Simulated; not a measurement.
## Run report: AlIn₃As₄, single-point calculation (part 2 of 2)

AlIn₃As₄ (8 atoms in the cell); DFT, PBE with spin-orbit coupling, plane waves, PAW; cutoff 420 eV, 6×4×4 k-mesh, Fermi–Dirac smearing of 0.02 eV. The structure was built on a prototype by a generator; it need not be a known phase. The geometry comes from this level: r2SCAN.

Geometry of the input (Å; fractional positions):
```
4.2391  0.0000  0.0000
0.0000  8.4820  0.0000
0.0000  0.0000  5.9931
Al 0.0000  0.0000  -0.0018
As 0.5000  0.0000  0.2203
In 0.5000  0.2410  0.4999
As 0.0000  0.2372  0.7607
In 0.0000  0.5000  0.0009
As 0.5000  0.5000  0.2594
In 0.5000  0.7590  0.4999
As 0.0000  0.7628  0.7607
```

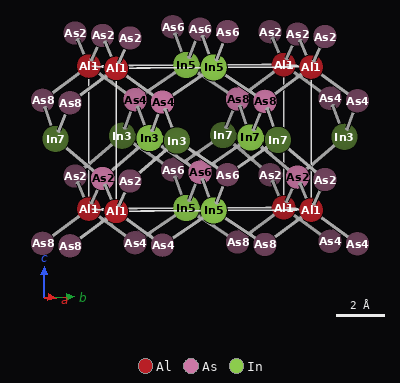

Figure 1. The structure (ball-and-stick view of the cell of the calculation, seen at an oblique angle; neighbours outside the cell are drawn fainter; atoms are numbered from 1 in the order of the input).

**Output, continued**
```
  k-point 2: bands = ["-27.9812", "-27.9812", "-27.9796", "-27.9796", "-27.9795", "-27.9795", "-27.9760", "-27.9760", "-27.9726", "-27.9726", "-27.9675", "-27.9675", "-27.9639", "-27.9639", "-27.9637", "-27.9637", "-27.2576", "-27.2576", "-27.2565", "-27.2565", "-27.2564", "-27.2564", "-27.2512", "-27.2512", "-27.2461", "-27.2461", "-27.2445", "-27.2445", "-27.2444", "-27.2444", "-27.2415", "-27.2415", "-27.2413", "-27.2413", "-27.2396", "-27.2396", "-27.2360", "-27.2360", "-27.2358", "-27.2358", "-7.4776", "-7.4776", "-7.4678", "-7.4678", "-7.4588", "-7.4588", "-7.4457", "-7.4457", "-7.4339", "-7.4339", "-7.4180", "-7.4180", "-6.6769", "-6.6769", "-6.6664", "-6.6664", "-6.6613", "-6.6613", "-6.6031", "-6.6031", "-6.5916", "-6.5916", "-6.5620", "-6.5620", "-6.5568", "-6.5568", "-6.5546", "-6.5546", "-6.5356", "-6.5356", "-3.7203", "-3.7203", "-3.6707", "-3.6707", "-3.0998", "-3.0998", "-3.0208", "-3.0208", "1.6148", "1.6148", "1.7059", "1.7059", "3.4944", "3.4944", "3.9191", "3.9191", "5.5155", "5.5155", "5.7088", "5.7088", "6.0307", "6.0307", "6.0542", "6.0542", "6.2439", "6.2439", "6.3209", "6.3209", "6.4686", "6.4686", "6.5926", "6.5926", "8.3779", "8.3779", "8.4444", "8.4444", "9.5112", "9.5112", "9.6811", "9.6811", "10.0856", "10.0856", "10.3820", "10.3820"]
  k-point 35: bands = ["-27.9812", "-27.9812", "-27.9795", "-27.9795", "-27.9794", "-27.9794", "-27.9760", "-27.9760", "-27.9725", "-27.9725", "-27.9673", "-27.9673", "-27.9638", "-27.9638", "-27.9637", "-27.9637", "-27.2576", "-27.2576", "-27.2563", "-27.2563", "-27.2563", "-27.2563", "-27.2511", "-27.2511", "-27.2462", "-27.2462", "-27.2446", "-27.2446", "-27.2442", "-27.2442", "-27.2415", "-27.2415", "-27.2413", "-27.2413", "-27.2393", "-27.2393", "-27.2359", "-27.2359", "-27.2357", "-27.2357", "-7.5121", "-7.5121", "-7.4770", "-7.4770", "-7.4526", "-7.4526", "-7.4402", "-7.4402", "-7.4235", "-7.4235", "-7.4097", "-7.4097", "-6.7378", "-6.7378", "-6.6705", "-6.6705", "-6.6252", "-6.6252", "-6.6024", "-6.6024", "-6.5968", "-6.5968", "-6.5701", "-6.5701", "-6.5490", "-6.5490", "-6.5446", "-6.5446", "-6.5375", "-6.5375", "-2.9549", "-2.9549", "-2.8433", "-2.8433", "-2.7583", "-2.7583", "-2.6782", "-2.6782", "1.6570", "1.6570", "1.8512", "1.8512", "1.9004", "1.9004", "1.9652", "1.9652", "4.4718", "4.4718", "4.5593", "4.5593", "4.6398", "4.6398", "4.6864", "4.6864", "5.6221", "5.6221", "5.7066", "5.7066", "5.7376", "5.7376", "5.7843", "5.7843", "9.9806", "9.9806", "10.1286", "10.1286", "10.2499", "10.2499", "10.4942", "10.4942", "11.2339", "11.2339", "11.3686", "11.3686"]
```

**File rho_z.tsv**
```
# z_ang	rho[e/angstrom^3]	m_x[e/angstrom^3]	m_y[e/angstrom^3]	m_z[e/angstrom^3]	m_norm[e/angstrom^3]
# format = dft-planar-average/11
# lattice	4.239109131	0.000000000	0.000000000
# lattice	0.000000000	8.482045530	0.000000000
# lattice	0.000000000	0.000000000	5.993050973
# sites	8
# site	13	0.000000000	0.000000000	-0.010669946
# site	33	2.119554566	0.000000000	1.320197119
# site	49	2.119554566	2.044209725	2.995926336
# site	33	0.000000000	2.012003529	4.558863243
# site	49	0.000000000	4.241022765	0.005178507
# site	33	2.119554566	4.241022765	1.554868084
# site	49	2.119554566	6.437835805	2.995926336
# site	33	0.000000000	6.470042001	4.558863243
0.000000	4.011239e-1	0.000000e0	0.000000e0	0.000000e0	0.000000e0
0.133179	3.862509e-1	0.000000e0	0.000000e0	0.000000e0	0.000000e0
0.266358	3.456389e-1	0.000000e0	0.000000e0	0.000000e0	0.000000e0
0.399537	2.968663e-1	0.000000e0	0.000000e0	0.000000e0	0.000000e0
0.532716	2.584368e-1	0.000000e0	0.000000e0	0.000000e0	0.000000e0
0.665895	2.462153e-1	0.000000e0	0.000000e0	0.000000e0	0.000000e0
0.799073	2.769064e-1	0.000000e0	0.000000e0	0.000000e0	0.000000e0
0.932252	3.692836e-1	0.000000e0	0.000000e0	0.000000e0	0.000000e0
1.065431	5.299636e-1	0.000000e0	0.000000e0	0.000000e0	0.000000e0
1.198610	7.273525e-1	0.000000e0	0.000000e0	0.000000e0	0.000000e0
1.331789	8.860434e-1	0.000000e0	0.000000e0	0.000000e0	0.000000e0
1.464968	9.275791e-1	0.000000e0	0.000000e0	0.000000e0	0.000000e0
1.598147	8.292727e-1	0.000000e0	0.000000e0	0.000000e0	0.000000e0
1.731326	6.426026e-1	0.000000e0	0.000000e0	0.000000e0	0.000000e0
1.864505	4.525670e-1	0.000000e0	0.000000e0	0.000000e0	0.000000e0
1.997684	3.190724e-1	0.000000e0	0.000000e0	0.000000e0	0.000000e0
2.130863	2.557490e-1	0.000000e0	0.000000e0	0.000000e0	0.000000e0
2.264041	2.519162e-1	0.000000e0	0.000000e0	0.000000e0	0.000000e0
2.397220	2.971587e-1	0.000000e0	0.000000e0	0.000000e0	0.000000e0
2.530399	3.835885e-1	0.000000e0	0.000000e0	0.000000e0	0.000000e0
2.663578	4.958339e-1	0.000000e0	0.000000e0	0.000000e0	0.000000e0
2.796757	6.048757e-1	0.000000e0	0.000000e0	0.000000e0	0.000000e0
2.929936	6.731259e-1	0.000000e0	0.000000e0	0.000000e0	0.000000e0
3.063115	6.725043e-1	0.000000e0	0.000000e0	0.000000e0	0.000000e0
3.196294	6.031635e-1	0.000000e0	0.000000e0	0.000000e0	0.000000e0
3.329473	4.933146e-1	0.000000e0	0.000000e0	0.000000e0	0.000000e0
3.462652	3.806123e-1	0.000000e0	0.000000e0	0.000000e0	0.000000e0
3.595831	2.934655e-1	0.000000e0	0.000000e0	0.000000e0	0.000000e0
3.729009	2.449546e-1	0.000000e0	0.000000e0	0.000000e0	0.000000e0
3.862188	2.399795e-1	0.000000e0	0.000000e0	0.000000e0	0.000000e0
3.995367	2.896501e-1	0.000000e0	0.000000e0	0.000000e0	0.000000e0
4.128546	4.170063e-1	0.000000e0	0.000000e0	0.000000e0	0.000000e0
4.261725	6.289543e-1	0.000000e0	0.000000e0	0.000000e0	0.000000e0
4.394904	8.655373e-1	0.000000e0	0.000000e0	0.000000e0	0.000000e0
4.528083	1.002661e0	0.000000e0	0.000000e0	0.000000e0	0.000000e0
4.661262	9.503873e-1	0.000000e0	0.000000e0	0.000000e0	0.000000e0
4.794441	7.450760e-1	0.000000e0	0.000000e0	0.000000e0	0.000000e0
4.927620	5.105021e-1	0.000000e0	0.000000e0	0.000000e0	0.000000e0
5.060799	3.423334e-1	0.000000e0	0.000000e0	0.000000e0	0.000000e0
5.193978	2.589549e-1	0.000000e0	0.000000e0	0.000000e0	0.000000e0
5.327156	2.368801e-1	0.000000e0	0.000000e0	0.000000e0	0.000000e0
5.460335	2.524429e-1	0.000000e0	0.000000e0	0.000000e0	0.000000e0
5.593514	2.911987e-1	0.000000e0	0.000000e0	0.000000e0	0.000000e0
5.726693	3.404231e-1	0.000000e0	0.000000e0	0.000000e0	0.000000e0
5.859872	3.830606e-1	0.000000e0	0.000000e0	0.000000e0	0.000000e0
```

**File v_z.tsv**
```
# z_ang	v_es[eV]	v_tot[eV]	b_x[eV]	b_y[eV]	b_z[eV]
# format = dft-planar-average/11
# xc	pbe
# density_cutoff_ev	1680
# datasets	Al=:simpson_from_first_knot:soft	As=:simpson_from_first_knot:soft	In=:simpson_from_first_knot:soft
# lattice	4.239109131	0.000000000	0.000000000
# lattice	0.000000000	8.482045530	0.000000000
# lattice	0.000000000	0.000000000	5.993050973
# sites	8
# site	13	0.000000000	0.000000000	-0.010669946
# site	33	2.119554566	0.000000000	1.320197119
# site	49	2.119554566	2.044209725	2.995926336
# site	33	0.000000000	2.012003529	4.558863243
# site	49	0.000000000	4.241022765	0.005178507
# site	33	2.119554566	4.241022765	1.554868084
# site	49	2.119554566	6.437835805	2.995926336
# site	33	0.000000000	6.470042001	4.558863243
0.000000	4.605900e0	-4.541128e0	0.000000e0	0.000000e0	0.000000e0
0.133179	4.613814e0	-4.507747e0	0.000000e0	0.000000e0	0.000000e0
0.266358	4.659270e0	-4.390702e0	0.000000e0	0.000000e0	0.000000e0
0.399537	4.716059e0	-4.220513e0	0.000000e0	0.000000e0	0.000000e0
0.532716	4.811454e0	-3.995765e0	0.000000e0	0.000000e0	0.000000e0
0.665895	5.018634e0	-3.703779e0	0.000000e0	0.000000e0	0.000000e0
0.799073	5.398424e0	-3.327463e0	0.000000e0	0.000000e0	0.000000e0
0.932252	5.921635e0	-2.877604e0	0.000000e0	0.000000e0	0.000000e0
1.065431	6.469088e0	-2.432210e0	0.000000e0	0.000000e0	0.000000e0
1.198610	6.956344e0	-2.038032e0	0.000000e0	0.000000e0	0.000000e0
1.331789	7.303137e0	-1.747273e0	0.000000e0	0.000000e0	0.000000e0
1.464968	7.415602e0	-1.640869e0	0.000000e0	0.000000e0	0.000000e0
1.598147	7.271193e0	-1.736878e0	0.000000e0	0.000000e0	0.000000e0
1.731326	6.930992e0	-1.980285e0	0.000000e0	0.000000e0	0.000000e0
1.864505	6.517229e0	-2.275156e0	0.000000e0	0.000000e0	0.000000e0
1.997684	6.113043e0	-2.584158e0	0.000000e0	0.000000e0	0.000000e0
2.130863	5.671882e0	-3.002896e0	0.000000e0	0.000000e0	0.000000e0
2.264041	5.171157e0	-3.606499e0	0.000000e0	0.000000e0	0.000000e0
2.397220	4.620557e0	-4.374532e0	0.000000e0	0.000000e0	0.000000e0
2.530399	4.043018e0	-5.203962e0	0.000000e0	0.000000e0	0.000000e0
2.663578	3.503471e0	-5.968695e0	0.000000e0	0.000000e0	0.000000e0
2.796757	3.102236e0	-6.532117e0	0.000000e0	0.000000e0	0.000000e0
2.929936	2.906415e0	-6.809857e0	0.000000e0	0.000000e0	0.000000e0
3.063115	2.915997e0	-6.798115e0	0.000000e0	0.000000e0	0.000000e0
3.196294	3.133773e0	-6.493426e0	0.000000e0	0.000000e0	0.000000e0
3.329473	3.558027e0	-5.902050e0	0.000000e0	0.000000e0	0.000000e0
3.462652	4.150083e0	-5.080268e0	0.000000e0	0.000000e0	0.000000e0
3.595831	4.744363e0	-4.234946e0	0.000000e0	0.000000e0	0.000000e0
3.729009	5.201786e0	-3.566569e0	0.000000e0	0.000000e0	0.000000e0
3.862188	5.588377e0	-3.075664e0	0.000000e0	0.000000e0	0.000000e0
3.995367	5.986304e0	-2.705833e0	0.000000e0	0.000000e0	0.000000e0
4.128546	6.424127e0	-2.384139e0	0.000000e0	0.000000e0	0.000000e0
4.261725	6.905983e0	-2.035834e0	0.000000e0	0.000000e0	0.000000e0
4.394904	7.310260e0	-1.734665e0	0.000000e0	0.000000e0	0.000000e0
4.528083	7.488656e0	-1.607443e0	0.000000e0	0.000000e0	0.000000e0
4.661262	7.367509e0	-1.726978e0	0.000000e0	0.000000e0	0.000000e0
4.794441	6.970242e0	-2.071869e0	0.000000e0	0.000000e0	0.000000e0
4.927620	6.407363e0	-2.538291e0	0.000000e0	0.000000e0	0.000000e0
5.060799	5.791099e0	-3.037191e0	0.000000e0	0.000000e0	0.000000e0
5.193978	5.255314e0	-3.484530e0	0.000000e0	0.000000e0	0.000000e0
5.327156	4.956215e0	-3.780736e0	0.000000e0	0.000000e0	0.000000e0
5.460335	4.876442e0	-3.944629e0	0.000000e0	0.000000e0	0.000000e0
5.593514	4.828844e0	-4.115574e0	0.000000e0	0.000000e0	0.000000e0
5.726693	4.725870e0	-4.328891e0	0.000000e0	0.000000e0	0.000000e0
5.859872	4.642694e0	-4.481641e0	0.000000e0	0.000000e0	0.000000e0
```

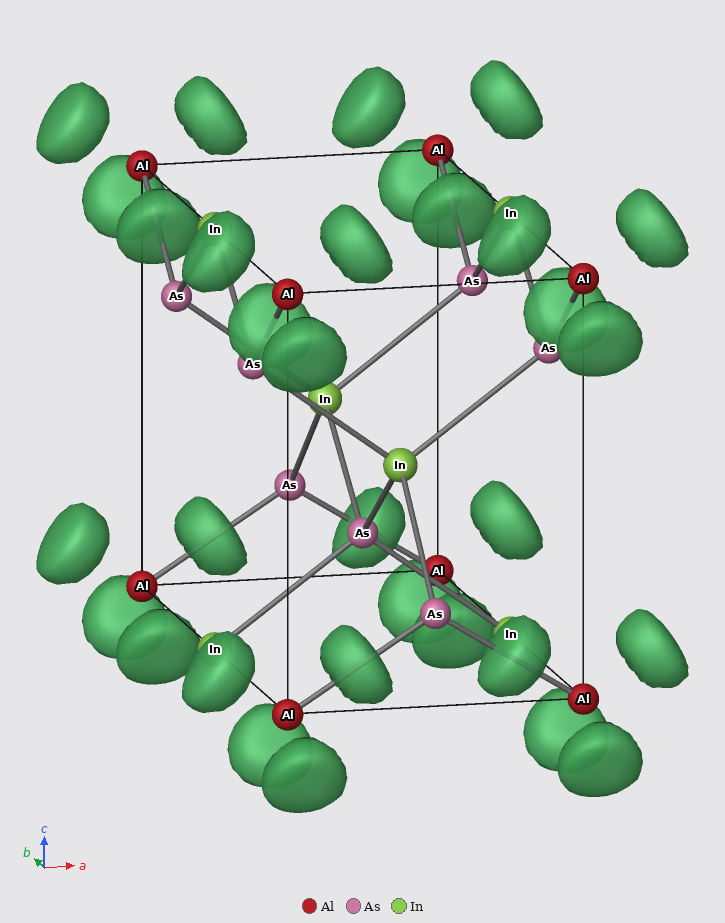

Figure 2. Isosurface of the ELF at 0.8 (green), seen slightly off an axis. Core shells and regions of very low density are left out. Sticks mark near contacts. The outline is the cell set on symmetry axes. Profiles from the grid: Al–As (2.46 Å): the ELF peaks at about 0.90 between the atoms (localised, shared-pair bonding). In a PAW calculation such maps are meaningful between the atoms, not at the nuclei.

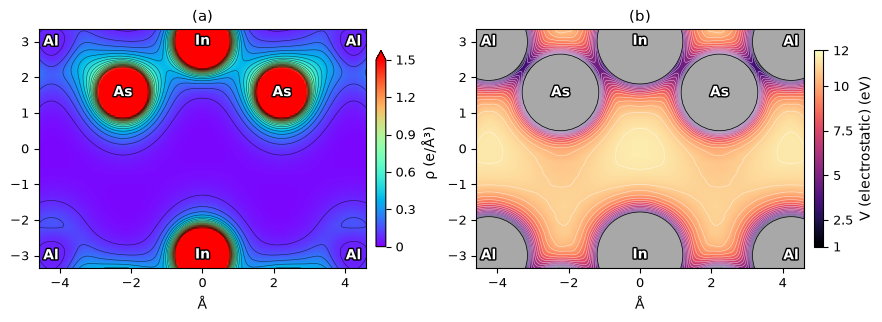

Figure 3. (a) valence charge density (pseudo); (b) electrostatic potential (local pseudopotential plus Hartree) felt by an electron on the (100) plane of the conventional cell. Grey discs, where drawn, cover atomic cores. Atoms in the plane: Al, As and In. Al–As (2.46 Å): ρ at the midpoint is about 0.47 e/Å³. In–As (2.65 Å): ρ at the midpoint is about 0.39 e/Å³. Away from the nuclei the density in this plane falls to 0.01 e/Å³ at its lowest. Outside the cores the potential energy rises away from the atoms and is highest about 2.5 Å from the nearest atoms; outside the discs it spans about 11 eV, and its zero is arbitrary.

Timing: the run behind this (8 atoms in its input) needed 1.9 min of wall time on 4 threads of Arm Neoverse V2, with a peak memory of 2.9 GiB. Command: `dft run input.yaml --threads 4 --pin off --max-ram 6451MiB --backend cpu --events-out ev --progress --plain --runs-dir out`. The host was shared with other jobs. The program was a development build.
